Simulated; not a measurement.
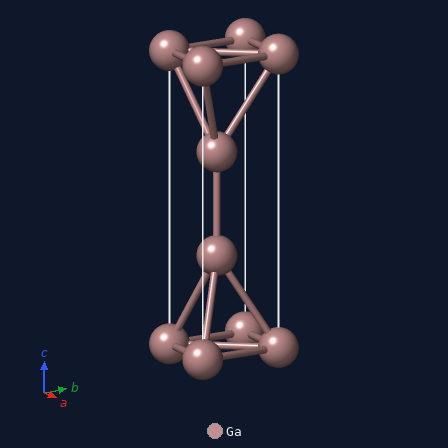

System: Ga, space group P-6m2 (No. 187). The picture shows the cell.

The given structure:
```yaml
crystal:
  lattice:
    - [2.92808, 0.00000, 0.00000]
    - [-1.46404, 2.53579, 0.00000]
    - [0.00000, 0.00000, 7.77767]
  atoms:
    - { symbol: Ga, position: [0.66667, 0.33333, 0.67664] }
    - { symbol: Ga, position: [0.66667, 0.33333, 0.32336] }
    - { symbol: Ga, position: [0.00000, 0.00000, 0.00000] }
```

Method: harmonic phonon frequencies at the irreducible points of a q mesh with atoms at rest in the given cell, q in fractions of the reciprocal cell vectors, no long-range term at q = 0, imaginary frequencies are negative, the first points where there are many; plane waves with PAW datasets. Level: PBE, no spin polarisation.

- wave cutoff: 420 eV
- k mesh: 18×18×6
- occupations: Fermi–Dirac
- smearing width: 0.15 eV
- pressure: 0 GPa
- phonon method: linear response
- q mesh: 3×3×1

Describe the result: the phonon frequencies at several wave vectors (in fractions of the reciprocal vectors of the given cell).

Two modes are imaginary at (0 0 0), the softest at 9.6i cm⁻¹, so the structure is dynamically unstable. The highest mode among the wave vectors computed lies at 136.4 cm⁻¹, at (0.33 0.33 0).

```json
{"at": "(0 0 0)", "frequency (cm⁻¹)": "-9.6"}
{"at": "(0 0 0)", "frequency (cm⁻¹)": "-9.6"}
{"at": "(0 0 0)", "frequency (cm⁻¹)": "0.0"}
{"at": "(0 0 0)", "frequency (cm⁻¹)": "0.0"}
{"at": "(0 0 0)", "frequency (cm⁻¹)": "0.0"}
{"at": "(0 0 0)", "frequency (cm⁻¹)": "25.1"}
{"at": "(0 0 0)", "frequency (cm⁻¹)": "25.1"}
{"at": "(0 0 0)", "frequency (cm⁻¹)": "115.9"}
{"at": "(0 0 0)", "frequency (cm⁻¹)": "127.5"}
{"at": "(0 0.33 0)", "frequency (cm⁻¹)": "20.1"}
{"at": "(0 0.33 0)", "frequency (cm⁻¹)": "35.1"}
{"at": "(0 0.33 0)", "frequency (cm⁻¹)": "37.4"}
{"at": "(0 0.33 0)", "frequency (cm⁻¹)": "51.0"}
{"at": "(0 0.33 0)", "frequency (cm⁻¹)": "77.4"}
{"at": "(0 0.33 0)", "frequency (cm⁻¹)": "100.7"}
{"at": "(0 0.33 0)", "frequency (cm⁻¹)": "117.1"}
{"at": "(0 0.33 0)", "frequency (cm⁻¹)": "119.4"}
{"at": "(0 0.33 0)", "frequency (cm⁻¹)": "135.1"}
{"at": "(0.33 0.33 0)", "frequency (cm⁻¹)": "46.4"}
{"at": "(0.33 0.33 0)", "frequency (cm⁻¹)": "55.4"}
{"at": "(0.33 0.33 0)", "frequency (cm⁻¹)": "95.6"}
{"at": "(0.33 0.33 0)", "frequency (cm⁻¹)": "99.5"}
{"at": "(0.33 0.33 0)", "frequency (cm⁻¹)": "100.2"}
{"at": "(0.33 0.33 0)", "frequency (cm⁻¹)": "117.8"}
{"at": "(0.33 0.33 0)", "frequency (cm⁻¹)": "120.2"}
{"at": "(0.33 0.33 0)", "frequency (cm⁻¹)": "121.0"}
{"at": "(0.33 0.33 0)", "frequency (cm⁻¹)": "136.4"}
```

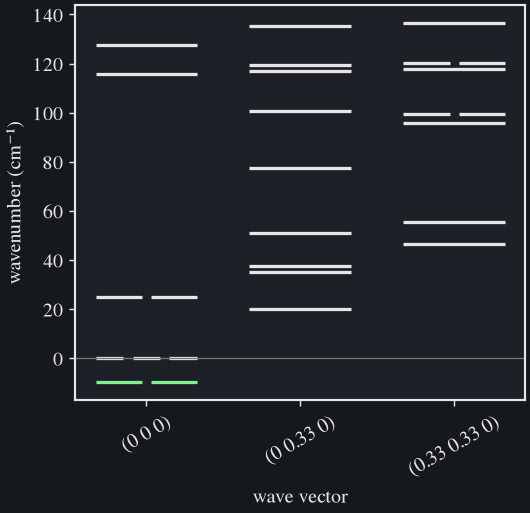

Imaginary frequencies are drawn as negative.

Keep in mind: levels loosely converged; metal sensitive to the k mesh; vibrations at or below zero.

Cost: the PBE phonon run behind this needed 24 min of wall time on one thread of Intel Xeon Platinum 8559C (Emerald Rapids), with a peak memory of 2.5 GiB. The command was `dft run input.yaml --threads 1 --pin off --max-ram 2560MiB --backend cpu --events-out ev --progress --plain --runs-dir out`. The host was shared, and the program was a development build.
